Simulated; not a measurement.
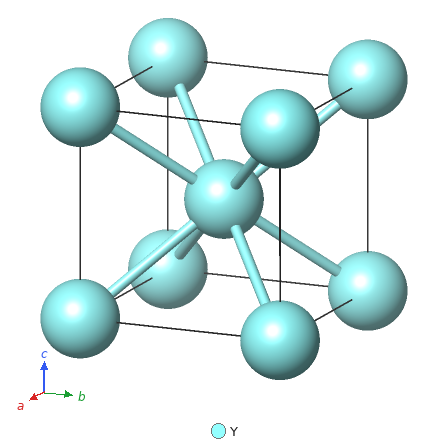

System: Y, space group Im-3m (No. 229). The picture shows the conventional cell.

Structure:
```yaml
crystal:
  lattice:
    - [-1.95720, 1.95720, 1.95720]
    - [1.95720, -1.95720, 1.95720]
    - [1.95720, 1.95720, -1.95720]
  atoms:
    - { symbol: Y, position: [0.00000, 0.00000, 0.00000] }
```

Input of one of the runs behind the figure:
```
crystal:
  lattice:
    - [-1.9307450085, 1.9307450085, 1.9307450085]
    - [1.9307450085, -1.9307450085, 1.9307450085]
    - [1.9307450085, 1.9307450085, -1.9307450085]
  atoms:
    - { symbol: "Y", position: [0.0, 0.0, 0.0] }
hamiltonian:
  xc: lda
  pseudopotentials:
    kind: paw
    paw:
      "Y": "pseudopotentials/Y.paw"
basis:
  ecutwfc: 420
  fft_grid_basis: typed
kpoints:
  mp_grid: { grid: [13, 13, 13], shift: [0, 0, 0] }
magnetization:
  spin_polarized: false
scf:
  occupations: { method: fermi_dirac, width: 0.1 }
  lower_state_search: "off"
output:
  stress: true
```

Computed with an electronic-structure code: plane-wave DFT, scalar-relativistic PAW made under PBE with cores redone for the functional, no dispersion; the given relaxed cell is scaled uniformly, energy at zero smearing counts from the unscaled cell, pressure at the given Fermi-Dirac smearing is positive in compression. Level: LDA, no spin polarisation.

| setting | value |
| --- | --- |
| wave cutoff | 420 eV |
| smearing width | 0.1 eV |
| k mesh | 13×13×13 |

V(given) is 29.99 Å³/atom.

Predict the energy change per atom and pressure against V/V(given). The V/V(given) takes the values 0.88, 0.92, 0.96, 1.00, 1.04, 1.08, 1.12.

A third-order Birch–Murnaghan fit gives V0 = 29.89 Å³/atom, B0 = 43.5 GPa and B′ = 3.0. The energy change per atom is 65.63 meV at V/V(given) 0.88 and 52.89 meV at 1.12; the lowest computed point is at V/V(given) 1.00 (0.00 meV). The pressure falls from 6.69 GPa at V/V(given) 0.88 to −4.08 GPa at 1.12, and changes sign near 1.00.

```csv
V/V(given),energy change per atom (meV),pressure (GPa)
0.88,65.63,6.69
0.92,26.75,4.09
0.96,5.75,1.89
1.00,0.00,0.02
1.04,7.19,-1.57
1.08,25.37,-2.93
1.12,52.89,-4.08
```

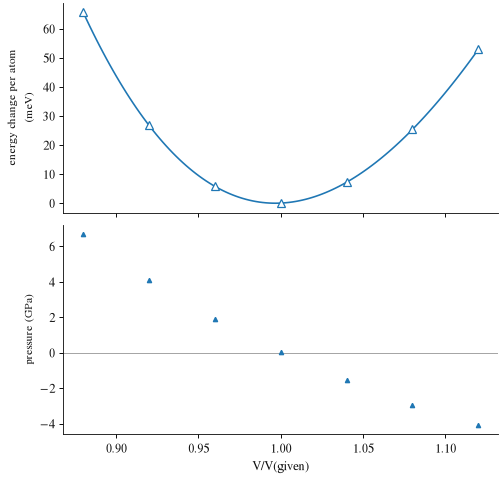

Timing: 7 timed runs behind this needed 0.44 to 0.63 s of wall time each (median 0.51 s), on 2 threads of Intel Xeon 6975P-C (Granite Rapids). The hosts were shared with other jobs. The program was a development build.
